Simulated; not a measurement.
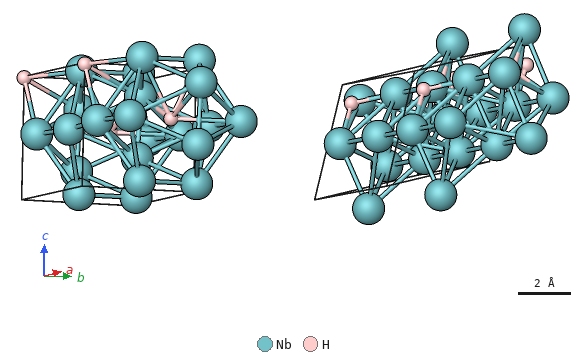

Two geometries of solid Nb$_{3}$H (built on the A15_223 type) (coarse preliminary run), drawn at one scale. One is the start of a relaxation, the other its converged end. The picture is a ball-and-stick view of the cell of the calculation, repeated 2 × 1 × 1 with one cell outlined, seen from a free direction.

Method: DFT PBE, scalar-relativistic, plane waves, PAW. (plane-wave cutoff 420 eV; k-point mesh 6 × 6 × 6; occupations gaussian; smearing width 0.1 eV; no spin polarisation; cell and atoms relaxed; force threshold 0.015 eV/Å; at most 120 steps)

Question: Which one is relaxed?

Answer: The right one is the relaxed one. Case: A15 type (Pm-3n, No. 223); cell x1, atoms moved at random (sigma 0.05 Å) and cell strained at random (1.5 %), then relaxed without symmetry. Over 20 accepted moves (22 points after the start) the energy falls by 870 meV per atom. The largest force component goes from 1.2 to 0.0081 eV/Å. The pressure goes from 3.31 to 0.04 GPa. The SCF was repeated twice at an unchanged geometry on a basis and grid sized afresh for the cell, which shifted the energy by 5.0 meV per atom at most. An H atom moves most relative to the cell: 1.73 Å roughly along [1 1 3]. Largest moves by element: H 1.73 Å, Nb 1.10 Å. The drawn cell changes as follows: a 5.042 → 5.865 Å (+16.3 %), b 4.988 → 4.743 Å (−4.9 %), c 4.858 → 4.751 Å (−2.2 %), α 88.6° → 60.2°, β 88.8° → 90.1°, γ 91.2° → 90.1°; the volume changes by −6.1 %. Among the contacts that change: Nb–Nb 5.565 → 2.963 Å, Nb–Nb 5.414 → 2.876 Å, H–Nb 2.734 → 4.568 Å, Nb–Nb 4.599 → 2.879 Å. New near contacts form: H–Nb (2.81 → 1.91 Å), Nb–Nb (4.44 → 2.88 Å), Nb–Nb (4.49 → 3.00 Å), Nb–Nb (4.59 → 2.90 Å). Within 0.06 Å the space group is P1 at the start and C2/c at the end; at a tighter tolerance it can be lower.

Limits of the set-up: without a dispersion correction the spacing of layers or molecules that only dispersion holds together is unreliable.

Timing: the PBE cell relaxation behind this (8 atoms in its input) took 10 min of wall time on one thread of Intel Xeon 6975P-C (Granite Rapids), with a peak memory of 0.8 GiB. Launch command: `dft run input.yaml --threads 1 --pin off --max-ram 2560MiB --backend cpu --events-out ev --progress --plain --runs-dir out`. The host was shared, and the program was a development build.
